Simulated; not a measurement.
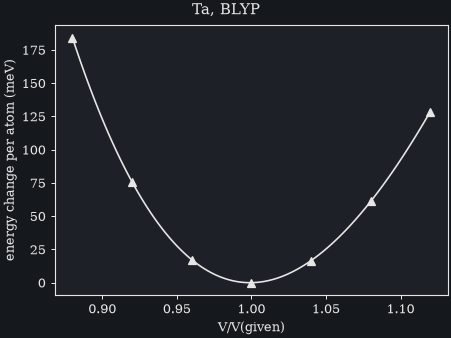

The picture above shows the energy change per atom against V/V(given) for Ta, space group P6_3/mmc (No. 194).

Cell as given: a = 2.941 Å, b = 2.941 Å, c = 10.349 Å, α = 90.00°, β = 90.00°, γ = 120.00°; 4 atoms.

Method: plane-wave DFT, scalar-relativistic PAW made under PBE with cores redone for the functional, no dispersion; the given relaxed cell is scaled uniformly, energy at zero smearing counts from the unscaled cell, pressure at the given Fermi-Dirac smearing is positive in compression. Level: BLYP, no spin polarisation.

- wave cutoff: 420 eV
- smearing width: 0.1 eV
- k mesh: 14×14×4

V(given) is 19.38 Å³/atom.

**Give the fitted equation-of-state parameters.**

A third-order Birch–Murnaghan fit gives V0 = 19.37 Å³/atom, B0 = 175 GPa and B′ = 3.8.

The computed values:

| V/V(given) | energy change per atom (meV) |
| --- | --- |
| 0.88 | 184 |
| 0.92 | 76 |
| 0.96 | 17 |
| 1.00 | 0 |
| 1.04 | 17 |
| 1.08 | 61 |
| 1.12 | 129 |

Cost: 7 timed runs behind this (BLYP equation of state; inputs of 4 atoms) needed 2.8 to 4.8 s of wall time each (median 3.5 s), on 2 threads of Arm Neoverse V2. The hosts were shared, and the program was a development build.
